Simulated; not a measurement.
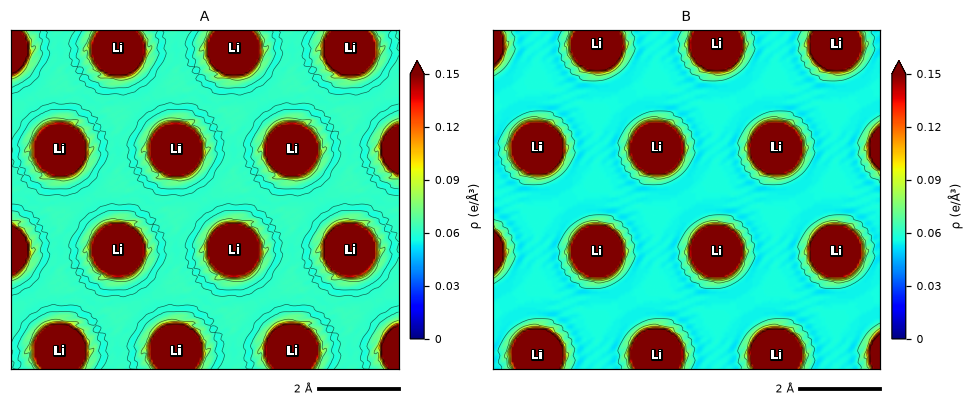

Li. The valence pseudo-density of two cells that differ in size, on the (100) plane of each (indices in the axes of the calculation cell), at one length scale and on one colour scale: B has 19.2 Å³ an atom and A 17.6.

Computed with DFT, BLYP, plane waves (420 eV) with PAW, scalar-relativistic.

In a PAW calculation such maps are meaningful between the atoms, not at the nuclei.

The larger cell:

```
CELL_PARAMETERS angstrom
0.00000 2.12601 2.12601
2.12601 0.00000 2.12601
2.12601 2.12601 0.00000
ATOMIC_POSITIONS crystal
Li 0.00000 0.00000 0.00000
```

The smaller cell: a = 2.921 Å, b = 2.921 Å, c = 2.921 Å, α = 60.00°, β = 60.00°, γ = 60.00°.

What does the compression do to the bonding and the properties?

From the larger cell to the smaller, the shortest Li–Li contact goes from 3.01 to 2.92 Å, and the density at its midpoint from 0.06 to 0.06 e/Å³; the pressure goes from 0.6 to 2.2 GPa.

Cost: of two timed runs behind this (BLYP equation of state), the shorter took 0.61 s of wall time and the longer 0.71 s, on 2 threads of Arm Neoverse V1. The hosts were shared, and the program was a development build.
